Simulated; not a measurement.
System: Sb₂Se₃.

Calculation: relaxed lattice of one prototype by several density functionals, zero stress, symmetry kept, spin-unpolarised plane waves.

| setting | value |
| --- | --- |
| prototype | tetradymite |
| atoms in cell | 5 |
| periodic directions | 3 |

Predict the volume per atom by functional. The cases: r2SCAN+rVV10; PBE-D4; PBE-D3(BJ).

PBE-D4 gives 26.217 Å³, PBE-D3(BJ) 26.253 Å³ and r2SCAN+rVV10 27.135 Å³. The lattice constant a, in Å, is 4.026 for r2SCAN+rVV10, 4.023 for PBE-D4 and 4.026 for PBE-D3(BJ). The lattice constant c, in Å, is 28.991 for r2SCAN+rVV10, 28.062 for PBE-D4 and 28.060 for PBE-D3(BJ).

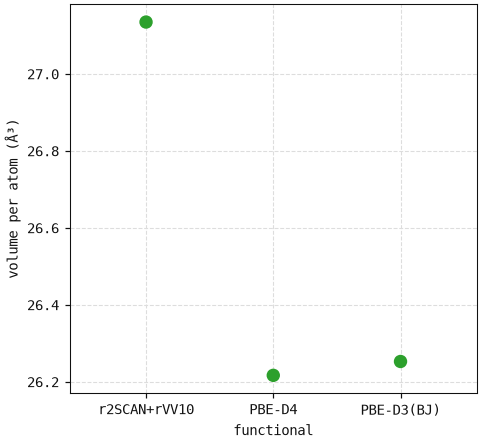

Timing: 3 timed runs behind this (inputs of 5 atoms) took 18 s to 1.7 min of wall time each, on 2 threads of AMD EPYC 7R13 (Zen 3). The hosts were shared, and the program was a development build.
